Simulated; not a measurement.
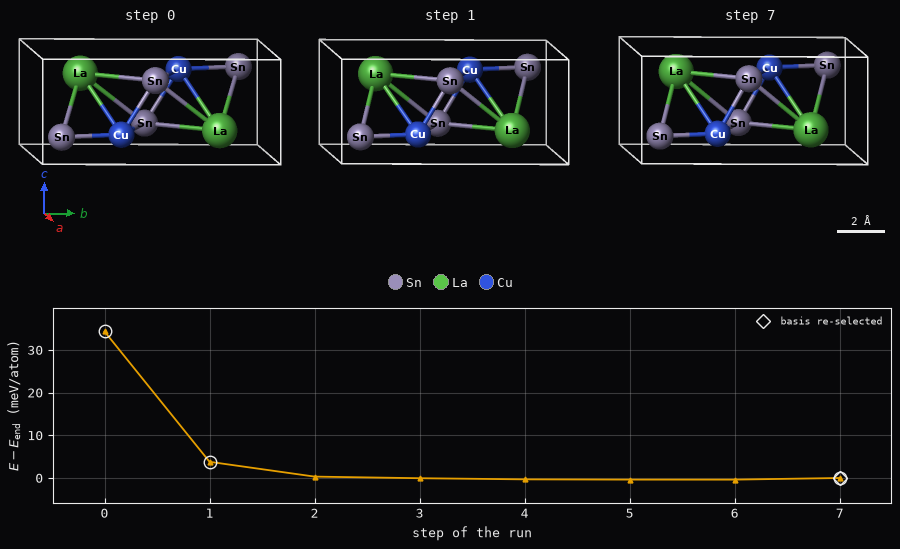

Frames of a relaxation of a crystal of LaCuSn2 (a generated structure, set up in Cmcm), marked on the history of the run. A ball-and-stick model of the cell of the calculation, seen slightly off an axis.

Computed with DFT, PAW plane waves, PBE.

The input:
```yaml
crystal:
  lattice:
    - [4.644135, 0.0, 0.0]
    - [2.322068, -9.933571, 0.0]
    - [0.0, 0.0, -4.593324]
  atoms:
    - { symbol: Sn, position: [0.042, 0.916, 0.75] }
    - { symbol: Sn, position: [0.958, 0.084, 0.25] }
    - { symbol: La, position: [0.391, 0.218, 0.75] }
    - { symbol: La, position: [0.609, 0.782, 0.25] }
    - { symbol: Sn, position: [0.751, 0.498, 0.75] }
    - { symbol: Sn, position: [0.249, 0.502, 0.25] }
    - { symbol: Cu, position: [0.174, 0.652, 0.75] }
    - { symbol: Cu, position: [0.826, 0.348, 0.25] }
  symmetry: { tolerance: 0.0003 }
kpoints:
  mp_grid: { grid: [4, 4, 4], shift: [0, 0, 0] }
magnetization:
  spin_polarized: false
scf:
  occupations: { method: methfessel_paxton, width: 0.2493 }
hamiltonian:
  pseudopotentials: { kind: paw }
  xc: pbe
basis:
  ecutwfc: 420
output:
  forces: true
  stress: true
  eigenvalues: true
relax:
  max_steps: 40
  cell: {}
```

Launched with:
```bash
dft run input.yaml --threads 1 --pin off --max-ram 2560MiB --backend cpu --events-out ev --progress --plain --runs-dir out
```

Question: Describe the path.

Answer: Over 6 accepted moves (7 points after the start) the energy falls by 34.4 meV per atom. The largest force component goes from 0.31 to 0.0019 eV/Å. The pressure goes from −3.71 to 0.01 GPa. At 1 point the geometry stayed and the basis and grid were re-selected for the new cell (energy shift of 0.4 meV per atom at most each time). The largest moves relative to the cell, 0.050 Å, are those of La3 and La4. La4 goes along [−1 2 0]. By element the largest moves are La 0.050 Å, Cu 0.046 Å, Sn 0.002 Å. The drawn cell changes as follows: a 4.644 → 4.512 Å (−2.8 %), b 10.201 → 9.682 Å (−5.1 %), c 4.593 → 4.685 Å (+2.0 %), γ 76.8° → 76.5°; the volume changes by −6.1 %. Near-neighbour distances that change, for instance: Sn1–La3 3.794 → 3.589 Å, Sn5–Cu7 2.781 → 2.657 Å, La3–Sn5 3.623 → 3.509 Å, Sn1–Cu7 2.622 → 2.534 Å. The space group stays Cmcm (No. 63). Energy changes below include the shifts from bases selected anew. From step 0 to 1: La atoms move most (0.08 Å), volume −8.1 %, energy −30.6 meV per atom. From step 1 to 7: Sn atoms move most (0.04 Å), volume +2.2 %, energy −3.8 meV per atom.

Time and hardware: the run behind this (8 atoms in its input) took 4.1 min of wall time on one thread of Arm Neoverse V1, with a peak memory of 0.63 GiB. The host was shared, so the time is rough. The program was a development build.
